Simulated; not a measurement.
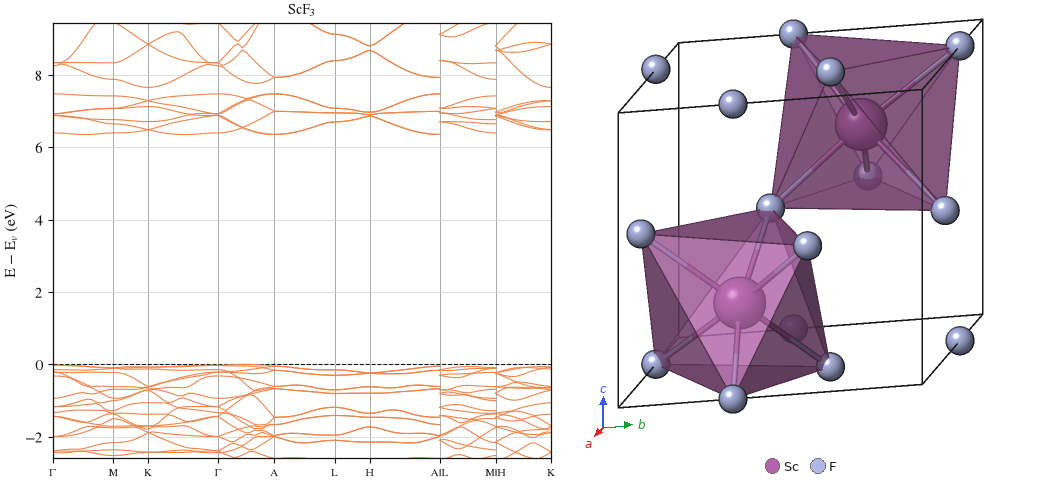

Band structure of ScF$_{3}$, space group P6_322, 8 atoms in the cell, beside the structure. Level of theory: DFT PBE, scalar-relativistic, plane waves, PAW, no spin polarisation, 6×6×6 k mesh, 420 eV cutoff, Gaussian smearing of 0.02 eV. Energies are counted from the top of the valence band.

The bands leave a gap. The gap along this path is 6.35 eV, from the valence-band top between Γ and A to the conduction-band bottom between K and Γ; the smallest direct gap, between K and Γ, is only slightly larger at 6.39 eV. The top valence band spans 0.2 eV and the lowest conduction band 0.5 eV. The direct gaps are 6.86 eV at L, 6.56 eV at K and 6.43 eV at Γ.

The structure is an invented one, so it need not be a known or stable phase.

Time and hardware: the PBE single point behind this (8 atoms in its input) took 2.3 min of wall time on one thread of Arm Neoverse V1, with a peak memory of 0.62 GiB. The host was shared with other jobs. The program was a development build.
